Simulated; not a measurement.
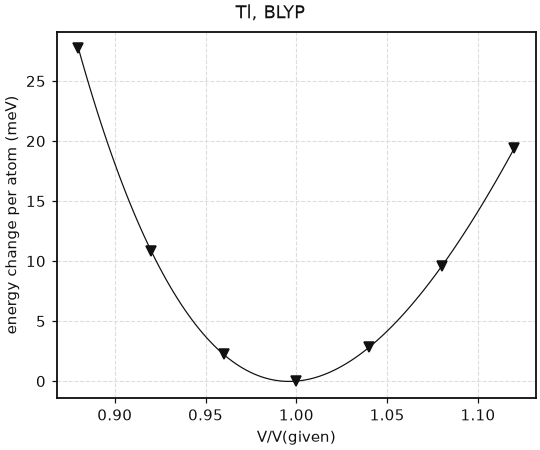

Computed with an electronic-structure code: plane-wave DFT, scalar-relativistic PAW made under PBE with cores redone for the functional, no dispersion; the given relaxed cell is scaled uniformly, energy at zero smearing counts from the unscaled cell, pressure at the given Fermi-Dirac smearing is positive in compression. Level: BLYP, no spin polarisation.

wave cutoff 420 eV; smearing width 0.1 eV; k mesh 8×8×8.

Cell as given: a = 5.236 Å, b = 5.236 Å, c = 5.236 Å, α = 60.00°, β = 60.00°, γ = 60.00°; 2 atoms.

Figure. Energy change per atom against V/V(given) for Tl, space group Fd-3m (No. 227).

V(given) is 50.76 Å³/atom.

A third-order Birch–Murnaghan fit gives V0 = 50.56 Å³/atom, B0 = 10.1 GPa and B′ = 5.1. The energy change per atom is 27.71 meV at V/V(given) 0.88 and 19.40 meV at 1.12; the lowest computed point is at V/V(given) 1.00 (0.00 meV), and no other minimum shows.

One of the inputs:
```
crystal:
  lattice:
    - [0.0, 3.6526111028, 3.6526111028]
    - [3.6526111028, 0.0, 3.6526111028]
    - [3.6526111028, 3.6526111028, 0.0]
  atoms:
    - { symbol: Tl, position: [0.125, 0.125, 0.125] }
    - { symbol: Tl, position: [0.875, 0.875, 0.875] }
hamiltonian:
  xc: blyp
  pseudopotentials:
    kind: paw
    paw:
      Tl: "pseudopotentials/Tl.paw"
basis:
  ecutwfc: 420
  fft_grid_basis: typed
kpoints:
  mp_grid: { grid: [8, 8, 8], shift: [0, 0, 0] }
magnetization:
  spin_polarized: false
scf:
  occupations: { method: fermi_dirac, width: 0.1 }
  lower_state_search: "off"
output:
  stress: true
  write_density: true
  write_potential: true
  elf: true
  volumetric_format: npy
```

Time and hardware: 7 timed runs behind this (BLYP equation of state; inputs of 2 atoms) took 1.1 to 1.8 s of wall time each (median 1.6 s), on 2 threads of Arm Neoverse V2. The hosts were shared with other jobs. The program was a development build.
